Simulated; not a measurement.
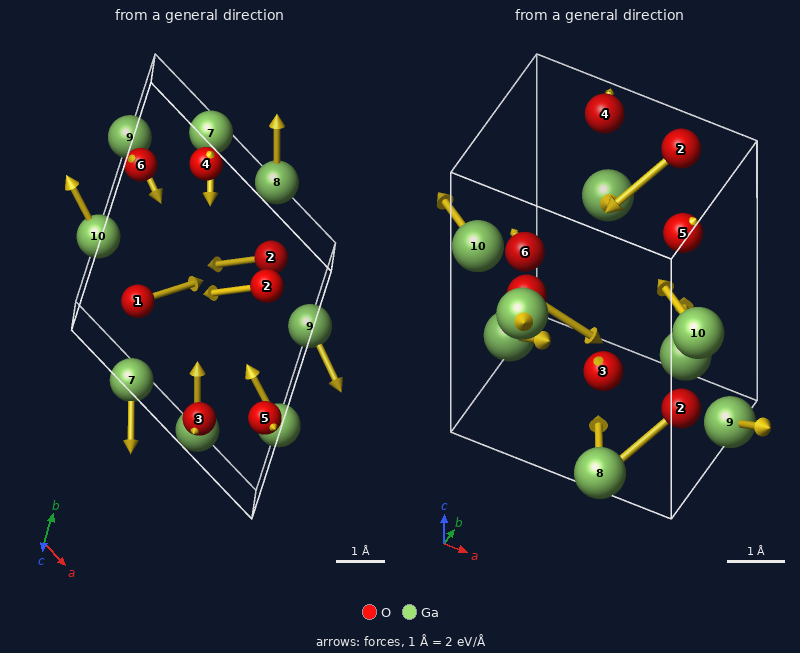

Shown here is a spheres-only view of the crystal, taken from two general directions. The lines enclose the simulation cell; boundary atoms appear with their images. The arrows are the computed forces on the atoms.

System: Ga2O3. Level of theory and settings: DFT, PAW plane waves, PBE, plane-wave cutoff 420 eV, a 6×6×5 sampling of the Brillouin zone, Fermi-Dirac smearing of 0.023 eV, no spin polarisation.

> Could this be the end point of a relaxation?

No. The atoms still feel forces of up to about 2.9 eV/Å, far above a usual threshold of 0.01 to 0.03 eV/Å.

> Which atom is furthest from force balance?

O1 and O2, about 2.9 eV/Å.

Shown is a generated cell, made by putting these elements into a known structure type (the compound may or may not exist in this form), as it stood before any relaxation. It was the input of a calculation with the program.

The run behind this (10 atoms in its input) took 3.2 min (wall time) on one thread (processor not recorded). The program was a development build.
